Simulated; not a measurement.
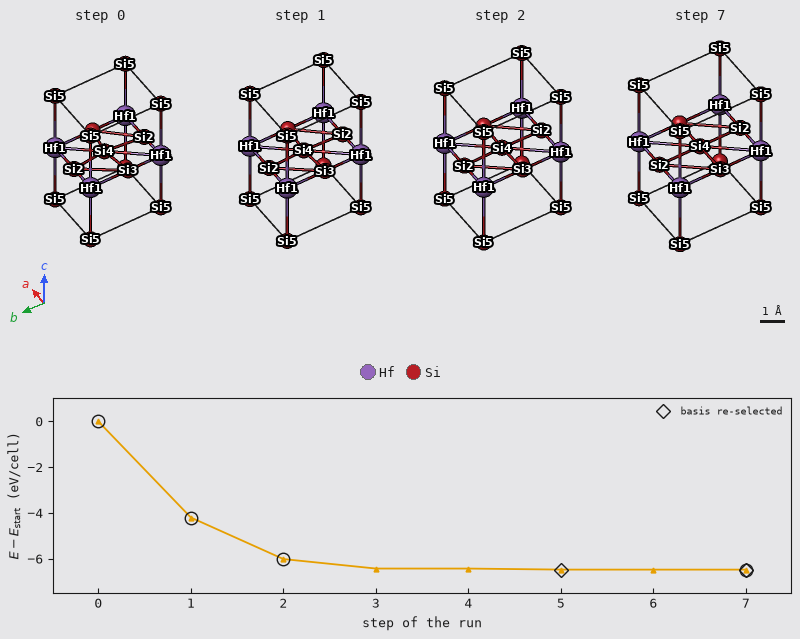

Frames of a relaxation of a crystal of HfSi₄ (a generated structure, set up in P-62m) (coarse preliminary run), marked on the history of the run. The picture is a ball-and-stick view of the cell of the calculation, seen from a free direction.

These are results of DFT PBE, scalar-relativistic, plane waves, PAW, not measurements.

Input
```yaml
crystal:
  lattice:
    - [4.50832934, 0.0, 0.0]
    - [-2.25416467, 3.90432774, 0.0]
    - [0.0, 0.0, 4.72084378]
  atoms:
    - { symbol: Hf, position: [0.0, 0.0, 0.5] }
    - { symbol: Si, position: [0.46552908, 0.0, 0.5] }
    - { symbol: Si, position: [0.0, 0.46552908, 0.5] }
    - { symbol: Si, position: [0.53447092, 0.53447092, 0.5] }
    - { symbol: Si, position: [0.0, 0.0, 0.0] }
basis:
  ecutwfc: 420
kpoints:
  mp_grid: { grid: [6, 6, 4] }
hamiltonian:
  xc: pbe
scf:
  occupations: { method: gaussian, width: 0.1 }
  lower_state_search: "off"
output:
  forces: true
  stress: true
  eigenvalues: true
relax:
  adjacent_minimum: "off"
  f_tol: 0.04
  max_steps: 70
  cell: { stress_tol: 0.4 }
```

Command:
```bash
dft run input.yaml --threads 1 --pin off --max-ram 2560MiB --backend cpu --events-out ev --progress --plain --runs-dir out
```

**Describe the path.**

The largest moves relative to the cell, 0.18 Å, are those of Si2, Si3 and Si4. Si2 goes along +a. Hf stays in place. The drawn cell changes as follows: a = b 4.508 → 5.190 Å (+15.1 %), c 4.721 → 5.147 Å (+9.0 %); the volume changes by +44.5 %. Among the contacts that change: Hf1–Si2 2.099 → 2.595 Å, Si2–Si3 2.270 → 2.595 Å, Hf1–Si5 2.360 → 2.573 Å, Hf1–Si2 (another image) 2.410 → 2.595 Å. Among the angles between lasting bonds that change: Si2–Si3–Si2 166.4° → 180.0°, Si2–Si3–Si4 106.4° → 120.0°, Si2–Si3–Si4 133.6° → 120.0°. The space group (tolerance 0.01 Å) goes from P-62m (No. 189) to P6/mmm (No. 191). After 5 accepted moves (7 points after the start) the energy has fallen by 6.471 eV per cell of the calculation. Largest force component: 5.7 eV/Å at the start, under 0.0001 eV/Å at the end. Pressure: 60.59 GPa at the start and 0.02 GPa at the end. At 2 points the geometry stayed and the basis and grid were re-selected for the new cell (energy shift of 44.9 meV per cell of the calculation at most each time). Energy changes below include the shifts from bases selected anew. From step 0 to 1: Si atoms move most (0.09 Å), volume +11.8 %, energy −4.195 eV per cell of the calculation. From step 1 to 2: Si atoms move most (0.04 Å), volume +15.0 %, energy −1.815 eV per cell of the calculation. From step 2 to 7: Si atoms move most (0.03 Å), volume +12.4 %, energy −0.461 eV per cell of the calculation.

Timing: the PBE cell relaxation behind this (5 atoms in its input) needed 94 s on one thread of Intel Xeon at 2.5 GHz (Skylake/Cascade Lake), with a peak memory of 0.4 GiB. The host was shared with other jobs. The program was a development build.
